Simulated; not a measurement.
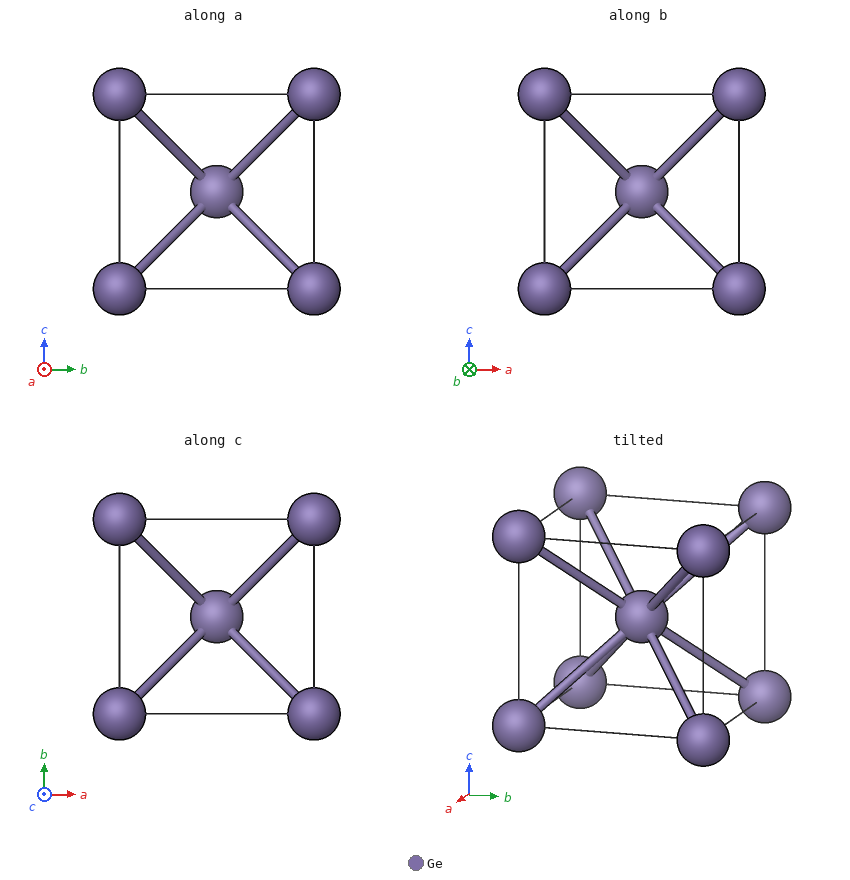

The image is a ball-and-stick drawing of a crystal, viewed along the a axis, along the b axis, along the c axis and slightly off an axis. The frame is the conventional unit cell; atoms at its boundary are shown with their periodic copies.

Lattice parameters: a = 3.2767 Å, b = 3.2767 Å, c = 3.2767 Å, α = 90.000°, β = 90.000°, γ = 90.000°.

Put the structure into a CIF with its space group and independent sites.

Answer.
```cif
data_structure
_symmetry_space_group_name_H-M 'I m -3 m'
_symmetry_Int_Tables_number 229
_cell_length_a 3.2767
_cell_length_b 3.2767
_cell_length_c 3.2767
_cell_angle_alpha 90.000
_cell_angle_beta 90.000
_cell_angle_gamma 90.000
_cell_volume 35.18
loop_
_atom_site_label
_atom_site_type_symbol
_atom_site_symmetry_multiplicity
_atom_site_Wyckoff_symbol
_atom_site_fract_x
_atom_site_fract_y
_atom_site_fract_z
_atom_site_occupancy
Ge1 Ge 2 a 0.0000 0.0000 0.0000 1
```

Starting structure: a structure type filled with this element by a generator (whether the element takes this form wasn't checked). Earlier steps of the study may have refined or changed the cell and positions. A calculation with the program used it as input.

Run time: the PBEsol equation of state behind this took 1.2 s on 2 threads (processor not recorded). The program was a development build.
